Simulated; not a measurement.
Input of the run:

```
crystal:
  lattice:
    - [0.0, 2.3172971969, 2.4558715693]
    - [2.3172971969, 0.0, 2.4558715693]
    - [2.3172971969, 2.3172971969, 0.0]
  atoms:
    - { symbol: Be, position: [0.0, 0.0, 0.0] }
    - { symbol: S, position: [0.5, 0.5, 0.5] }
kpoints:
  mp_grid: { grid: [10, 10, 10] }
  band_path:
    path:
      - [0.0, 0.0, 0.0]
      - [0.5, 0.0, 0.5]
      - [0.625, 0.25, 0.625]
      - [0.375, 0.375, 0.75]
      - [0.5, 0.5, 0.5]
      - [0.5, 0.25, 0.75]
      - [0.15, 0.15, 0.3]
    npoints: 1
hamiltonian:
  xc: r2scan
scf:
  occupations: { method: fixed }
  n_extra_bands: 4
output:
  forces: true
  stress: true
  eigenvalues: true
```

Predict the main features of the density of states.

There is a gap; over the k points computed it is 1.00 eV (indirect; the smallest direct gap is 3.83 eV). The upper group of valence states starts about 7.2 eV under the valence-band top (which lies at −0.5 eV on this axis), with a gap beneath it; it holds about 6 electrons a cell.

The cell is at −5 GPa in this functional.

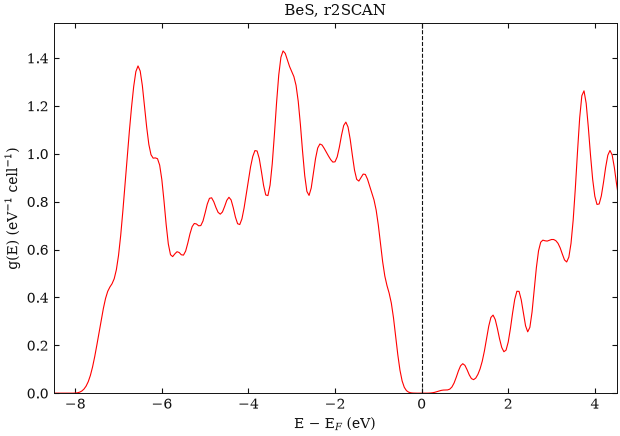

Density of states. Energies are counted from the Fermi level, put mid-gap where there is a gap. The curve is built from the levels of the k mesh with Gaussians 0.3 eV wide, which also blur the band edges.

The r2SCAN single point behind this (2 atoms in its input) took 1 s of wall time on 4 threads (processor not recorded). The program was a development build.
